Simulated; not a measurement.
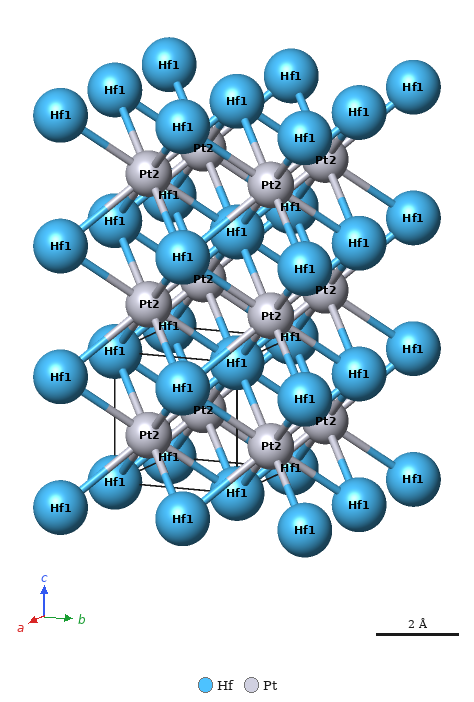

Fig. 1: The structure as given in the input (ball-and-stick view of the cell of the calculation, repeated 2 × 2 × 3, seen slightly off an axis; atoms are numbered from 1 in the order of the input). An atom can appear more than once, as a periodic image. Near neighbours in the periodic cell (some may lie outside the picture): Hf has 8 Pt at 2.85 Å; Pt has 8 Hf at 2.85 Å.

## HfPt: phonon calculation (part 1 of 2)

- system: HfPt (Pm-3m, 2 atoms in the cell)
- method: DFT PBEsol, scalar-relativistic, plane waves, PAW, no spin polarisation

It belongs to a series of runs on one base structure; here: phonons by finite displacements. Figures and captions count atoms from 1; the log counts them from 0 in places.

The program's output
```
Engine: dft, aarch64-unknown-linux-gnu
Pseudopotentials: kind: paw
Pseudopotential: Hf, paw, valence charge 26, recommended cutoff 420 eV (normal), Hf.paw
Pseudopotential: Pt, paw, valence charge 18, recommended cutoff 420 eV (normal), Pt.paw
Functional definition: PBEsol
  exchange = pbesol_x
  correlation = pbesol_c
Crystal: 16 atoms, lattice volume = 285.613 Å³
Basis set: ecut = 420 eV, 5575 PW (Γ), exchange–correlation on 90×90×90 points (8 copies of the dense FFT grid, shifted against one another)
Bands: 209, of which v1, the nominal top of the filled ones, is band 176 counted from 1 (175 counted from 0)
Symmetry: 384 space group operations
k-points: 10 of 125
Non-local potential: Hf, projectors of the file, l = 0: 3, l = 1: 2, l = 2: 2, l = 3: 3
Non-local potential: Pt, projectors of the file, l = 0: 3, l = 1: 2, l = 2: 2, l = 3: 1
PAW form: soft (Blöchl's): semilocal exchange-correlation on the pseudo side does not see the compensation charge
PAW frozen core: Hf, regenerated for the run's functional, and the local potential with it (the file was generated under x = pbe(κ = 0.804, μ = 0.2195149727645171), c = pbe(β = 0.06672455060314922))
PAW frozen core: Pt, regenerated for the run's functional, and the local potential with it (the file was generated under x = pbe(κ = 0.804, μ = 0.2195149727645171), c = pbe(β = 0.06672455060314922))
PAW one-centre angular grid: Hf, 590 points (default); XC on 64 Gauss nodes
PAW one-centre angular grid: Pt, 590 points (default); XC on 64 Gauss nodes
Initial density: handed on by an earlier stage of this run
Initial wavefunctions: those handed on with the density
Functional: x = pbesol(κ = 0.804, μ = 0.12345679012345678), c = pbesol(β = 0.046)
SCF iter   1: F=—  HF=-223869.976711 eV  |F-HF|=—  |Δ(HF+E_count)|=         —  Δρ=6.86e-8  dr2=1.94e-11  ethr=1.00e-12  ⟨swp⟩=3.0  Hψ=5303  notcnv=0
preconditioner: auto → Kerker (q_TF=auto, 2.825 Å⁻¹)  [metal: Δε(μ)=0.018 eV  Ē_g=14.652 eV  σ=0.150 eV  W_gap=0.07  n_scr=92 (ndim 8)  ℏωp=36.2 eV  f_vac=0.000  D(μ)=11.21/eV (n_scr^D=80)]
SCF iter   2: F=-223869.976711 eV  HF=-223869.976711 eV  |F-HF|=2.91e-11  |Δ(HF+E_count)|=  5.82e-11  Δρ=4.38e-8  dr2=8.38e-12  ethr=1.00e-12  ⟨swp⟩=3.4  Hψ=5121  notcnv=0
SCF 1 converged in 2 iterations: F = -223869.976711 eV  dr2 = 8.38e-12
  greatest PAW one-centre occupation: 1.000 electrons in one spin orbital (limit 2), on the Pt atom at site 15 (counted from 0), in its partial waves of l = 0
Crystal: 2 atoms, lattice volume = 35.702 Å³
Basis set: ecut = 420 eV, 739 PW (Γ), exchange–correlation on 48×48×48 points (8 copies of the dense FFT grid, shifted against one another)
Bands: 27, of which v1, the nominal top of the filled ones, is band 22 counted from 1 (21 counted from 0)
Symmetry: 48 space group operations
k-points: 56 of 1000
Initial density: read from a saved state, or passed on in memory by an earlier SCF of this step, an earlier step, the calling program or the single point that the run made first
Initial wavefunctions: pseudopotential atomic-orbital guess
iter 1 solved again at ethr=6.71e-9 eV; its pass at ethr=3.10e-3 eV (dr2=2.95e-6 eV) is discarded
SCF iter   1: F=—  HF=-27983.747099 eV  |F-HF|=—  |Δ(HF+E_count)|=         —  Δρ=3.26e-7  dr2=2.44e-11  ethr=6.71e-9  ⟨swp⟩=3.9  Hψ=10266  notcnv=0
eigensolver tolerance schedule: the retry pair's looser diagonalisation over-reported the residual by 120958.26 of it (diagonalisation noise at 0.35 of the residual, at the tolerance the schedule requests for it); recorded, not acted on — ethr = c·dr2/N_el stays at c = 1.0e-1
preconditioner: auto → Kerker (q_TF=auto, 2.825 Å⁻¹)  [metal: Δε(μ)=0.018 eV  Ē_g=15.317 eV  σ=0.150 eV  W_gap=0.07  n_scr=18 (ndim 8)  ℏωp=36.2 eV  f_vac=0.000  D(μ)=1.40/eV (n_scr^D=6)]
SCF iter   2: F=-27983.747089 eV  HF=-27983.747089 eV  |F-HF|=1.46e-11  |Δ(HF+E_count)|=   9.58e-6  Δρ=1.82e-7  dr2=1.39e-11  ethr=1.00e-12  ⟨swp⟩=6.2  Hψ=6051  notcnv=0
SCF 2 converged in 2 iterations: F = -27983.747089 eV  dr2 = 1.39e-11
  greatest PAW one-centre occupation: 1.000 electrons in one spin orbital (limit 2), on the Pt atom at site 1 (counted from 0), in its partial waves of l = 0
phonons: the bands overlap, so this run is a metal and interpolates without the dipole-dipole term. If the crystal is really an insulator or semiconductor, its LO-TO splitting is missing
Symmetry: 8 space group operations
k-points: 18 of 125 (time reversal used)
iter 1 solved again at ethr=2.34e-8 eV; its pass at ethr=3.10e-3 eV (dr2=8.25e-5 eV) is discarded
SCF iter   1: F=—  HF=-223869.976961 eV  |F-HF|=—  |Δ(HF+E_count)|=         —  Δρ=1.19e-4  dr2=8.81e-5  ethr=2.34e-8  ⟨swp⟩=2.2  Hψ=12903  notcnv=0  defer=18
SCF iter   2: F=—  HF=-223869.976965 eV  |F-HF|=—  |Δ(HF+E_count)|=   4.16e-6  Δρ=6.46e-5  dr2=3.51e-5  ethr=2.34e-8  ⟨swp⟩=1.7  Hψ=4039  notcnv=0  defer=18
SCF iter   3: F=—  HF=-223869.976943 eV  |F-HF|=—  |Δ(HF+E_count)|=   2.24e-5  Δρ=1.35e-5  dr2=2.40e-6  ethr=9.97e-9  ⟨swp⟩=2.0  Hψ=5825  notcnv=0  defer=18
SCF iter   4: F=—  HF=-223869.976683 eV  |F-HF|=—  |Δ(HF+E_count)|=   2.59e-4  Δρ=4.38e-6  dr2=1.19e-7  ethr=6.83e-10  ⟨swp⟩=2.1  Hψ=5350  notcnv=0  defer=18
SCF iter   5: F=—  HF=-223869.976683 eV  |F-HF|=—  |Δ(HF+E_count)|=   1.22e-8  Δρ=1.69e-6  dr2=2.37e-8  ethr=3.39e-11  ⟨swp⟩=2.0  Hψ=6212  notcnv=0  defer=18
SCF iter   6: F=—  HF=-223869.976683 eV  |F-HF|=—  |Δ(HF+E_count)|=   8.09e-9  Δρ=9.00e-7  dr2=6.53e-9  ethr=6.73e-12  ⟨swp⟩=2.1  Hψ=6426  notcnv=0  defer=18
SCF iter   7: F=—  HF=-223869.976683 eV  |F-HF|=—  |Δ(HF+E_count)|=   2.39e-9  Δρ=3.09e-7  dr2=6.69e-10  ethr=1.86e-12  ⟨swp⟩=2.1  Hψ=6218  notcnv=0  defer=18
SCF iter   8: F=—  HF=-223869.976683 eV  |F-HF|=—  |Δ(HF+E_count)|=  1.16e-10  Δρ=8.27e-8  dr2=3.63e-11  ethr=1.00e-12  ⟨swp⟩=1.7  Hψ=3800  notcnv=0  defer=18
SCF iter   9: F=—  HF=-223869.976683 eV  |F-HF|=—  |Δ(HF+E_count)|=  2.91e-11  Δρ=2.26e-8  dr2=1.64e-12  ethr=1.00e-12  ⟨swp⟩=7.1  Hψ=19157  notcnv=0
SCF iter  10: F=-223869.976683 eV  HF=-223869.976683 eV  |F-HF|=5.82e-11  |Δ(HF+E_count)|=  2.91e-11  Δρ=1.82e-8  dr2=8.13e-13  ethr=1.00e-12  ⟨swp⟩=5.7  Hψ=15247  notcnv=0
SCF 3 converged in 10 iterations: F = -223869.976683 eV  dr2 = 8.13e-13
  greatest PAW one-centre occupation: 1.000 electrons in one spin orbital (limit 2), on the Pt atom at site 7 (counted from 0), in its partial waves of l = 0
Symmetry: 4 space group operations
k-points: 27 of 125 (time reversal used)
iter 1 solved again at ethr=4.09e-8 eV; its pass at ethr=3.10e-3 eV (dr2=1.44e-4 eV) is discarded
SCF iter   1: F=—  HF=-223869.976988 eV  |F-HF|=—  |Δ(HF+E_count)|=         —  Δρ=1.39e-4  dr2=6.34e-5  ethr=4.09e-8  ⟨swp⟩=2.3  Hψ=20097  notcnv=0  defer=27
SCF iter   2: F=—  HF=-223869.976976 eV  |F-HF|=—  |Δ(HF+E_count)|=   1.17e-5  Δρ=8.09e-5  dr2=2.06e-5  ethr=1.80e-8  ⟨swp⟩=1.7  Hψ=5368  notcnv=0  defer=27
SCF iter   3: F=—  HF=-223869.976707 eV  |F-HF|=—  |Δ(HF+E_count)|=   2.69e-4  Δρ=8.29e-6  dr2=2.90e-7  ethr=5.85e-9  ⟨swp⟩=2.0  Hψ=8326  notcnv=0  defer=27
SCF iter   4: F=—  HF=-223869.976707 eV  |F-HF|=—  |Δ(HF+E_count)|=   1.77e-8  Δρ=4.69e-6  dr2=5.49e-8  ethr=8.25e-11  ⟨swp⟩=2.0  Hψ=9774  notcnv=0  defer=27
SCF iter   5: F=—  HF=-223869.976707 eV  |F-HF|=—  |Δ(HF+E_count)|=   7.17e-8  Δρ=1.85e-6  dr2=9.09e-9  ethr=1.56e-11  ⟨swp⟩=2.4  Hψ=9786  notcnv=0  defer=27
SCF iter   6: F=—  HF=-223869.976707 eV  |F-HF|=—  |Δ(HF+E_count)|=   1.63e-9  Δρ=5.37e-7  dr2=1.59e-9  ethr=2.58e-12  ⟨swp⟩=2.0  Hψ=9569  notcnv=0  defer=27
SCF iter   7: F=—  HF=-223869.976707 eV  |F-HF|=—  |Δ(HF+E_count)|=  3.49e-10  Δρ=9.18e-8  dr2=4.98e-11  ethr=1.00e-12  ⟨swp⟩=2.0  Hψ=6470  notcnv=0  defer=27
SCF iter   8: F=—  HF=-223869.976707 eV  |F-HF|=—  |Δ(HF+E_count)|=  5.82e-11  Δρ=3.34e-8  dr2=6.73e-12  ethr=1.00e-12  ⟨swp⟩=6.7  Hψ=27181  notcnv=0
SCF iter   9: F=-223869.976707 eV  HF=-223869.976707 eV  |F-HF|=8.73e-11  |Δ(HF+E_count)|=    0.00e0  Δρ=1.36e-8  dr2=5.96e-13  ethr=1.00e-12  ⟨swp⟩=5.4  Hψ=23834  notcnv=0
SCF 4 converged in 9 iterations: F = -223869.976707 eV  dr2 = 5.96e-13
SCF converged after 2 iterations
Free energy (F): -223869.976711 eV
Harris-Foulkes:  -223869.976711 eV  (|F-HF|=2.91e-11)
Internal energy: -223869.850621 eV  (E = F + TS)
E sigma→0 (E₀):  -223869.913666 eV
Entropy (-TS):   -0.126091 eV (-7.881 meV/atom)
Fermi energy:    22.791665 eV
--- Per-component energies (eV) ---
  E_band       = -445.401128
  E_kinetic    = 8503.132074
  E_local      = -50618.399756  (includes V_loc(G=0)·N_el)
  E_nonlocal   = -8292.510166
  E_hartree    = 22751.519684
  E_xc         = -4474.901893
  E_vxc        = -4560.416534  (∫ρ·V_xc dr)
  E_paw        = -128989.852701  (= ΣΔE_a)
  E_vpaw       = 9019.752624  (= ΣTr[D̂ρ^β])
  E_aug_tail   = 0.001500  (compensation charges beyond the density's cutoff)
  E_ewald      = -62761.143945
  E_core_change = 12.304582  (= ΣΔE_core)
  E_smearing   = -0.126091  (= −TS)
  E_closure    = 0.000000  (closes the sum)
  Σ components = -223869.976711   (vs F -223869.976711, Δ=0.00e0)
--- Forces (eV/Å), atoms counted from 1 ---
  atom   1  Hf    -0.00000000    -0.00000000    -0.00000000
  atom   2  Pt     0.00000000    -0.00000000    -0.00000000
  atom   3  Hf    -0.00000000    -0.00000000    -0.00000000
  atom   4  Pt     0.00000000    -0.00000000    -0.00000000
  atom   5  Hf    -0.00000000    -0.00000000    -0.00000000
  atom   6  Pt     0.00000000    -0.00000000    -0.00000000
  atom   7  Hf    -0.00000000    -0.00000000    -0.00000000
  atom   8  Pt     0.00000000    -0.00000000    -0.00000000
  atom   9  Hf    -0.00000000    -0.00000000    -0.00000000
  atom  10  Pt     0.00000000     0.00000000     0.00000000
  atom  11  Hf    -0.00000000    -0.00000000     0.00000000
  atom  12  Pt     0.00000000    -0.00000000    -0.00000000
  atom  13  Hf     0.00000000     0.00000000     0.00000000
  atom  14  Pt     0.00000000     0.00000000     0.00000000
  atom  15  Hf     0.00000000     0.00000000     0.00000000
  atom  16  Pt     0.00000000     0.00000000     0.00000000
  max |Σ_I F_I| component: 2.59e-27 eV/Å
--- Band table (eV; the first three rows and the last of 10) ---
  k-point 0: bands = ["-76.1983", "-76.1976", "-76.1976", "-76.1976", "-76.1969", "-76.1969", "-76.1969", "-76.1961", "-39.7272", "-39.7160", "-39.7160", "-39.7160", "-39.7026", "-39.7026", "-39.7026", "-39.6903", "-30.3993", "-30.3993", "-30.3993", "-30.3993", "-30.3993", "-30.3993", "-30.3982", "-30.3982", "-30.3982", "-30.3952", "-30.3952", "-30.3952", "-30.3673", "-30.3673", "-30.3673", "-30.3640", "-30.3640", "-30.3640", "-30.3640", "-30.3640", "-30.3640", "-30.3610", "-30.3610", "-30.3610",
      "-8.5884", "-8.5884", "-8.5884", "-8.5258", "-8.5258", "-8.5258", "-8.5258", "-8.5258", "-8.5258", "-8.5135", "-8.5135", "-8.5135", "-8.2592", "-8.2592", "-8.2592", "-8.2434", "-8.2434", "-8.2434", "-8.2434", "-8.2434", "-8.2434", "-8.2103", "-8.2103", "-8.2103", "10.3002", "10.3002", "10.3002", "10.3065", "10.3065", "10.3065", "10.3083", "10.3083", "10.3083", "10.3083", "10.3083", "10.3083", "10.3206", "10.3210", "10.3210", "10.3210",
      "10.3254", "10.3254", "10.3254", "10.3254", "10.3254", "10.3254", "10.3276", "10.3276", "10.3276", "10.3334", "10.3334", "10.3334", "10.3346", "10.3346", "10.3346", "10.3379", "10.3379", "10.3379", "10.3379", "10.3379", "10.3379", "10.3387", "10.3387", "10.3387", "10.3489", "10.3503", "10.3503", "10.3503", "10.3526", "10.3526", "10.3526", "10.3526", "10.3526", "10.3526", "10.3528", "10.3528", "10.3528", "10.3544", "10.3544", "10.3544",
      "13.4124", "16.3557", "16.3557", "16.3557", "16.4974", "16.4974", "16.4974", "16.8447", "16.8447", "16.9346", "16.9346", "16.9346", "17.7941", "17.7941", "17.7941", "18.0572", "18.0572", "18.0572", "18.1953", "18.1953", "18.1953", "18.2002", "18.2002", "18.2002", "18.2002", "18.2002", "18.2002", "19.1923", "19.1923", "19.1923", "19.1923", "19.1923", "19.1923", "19.3980", "19.3980", "19.3980", "19.9254", "19.9254", "19.9254", "20.2200",
      "20.2200", "20.2200", "20.8290", "20.8290", "20.8290", "20.8911", "20.8911", "21.3761", "21.3761", "21.3761", "21.4850", "21.4850", "21.4850", "21.5628", "21.5628", "21.5628", "22.8086", "22.8086", "22.8086", "22.8086", "22.8086", "22.8086", "23.5558", "23.5558", "23.5558", "23.5558", "23.5558", "23.5558", "23.8575", "23.8575", "24.5570", "24.5570", "24.5570", "25.0028", "26.2638", "26.2638", "26.2638", "27.2796", "27.2796", "27.2796",
      "27.2796", "27.2796", "27.2796", "27.4862", "27.4862", "27.4862", "28.0259", "28.0259", "28.0259"]
```

The PBEsol phonon run behind this needed 2.3 min (wall time) on 4 threads of Arm Neoverse V1, with a peak memory of 2.3 GiB. Command: `dft run input.yaml --threads 4 --pin off --max-ram 8192MiB --backend cpu --events-out ev --progress --plain --runs-dir out`. The host was shared, so the time is rough. The program was a development build.
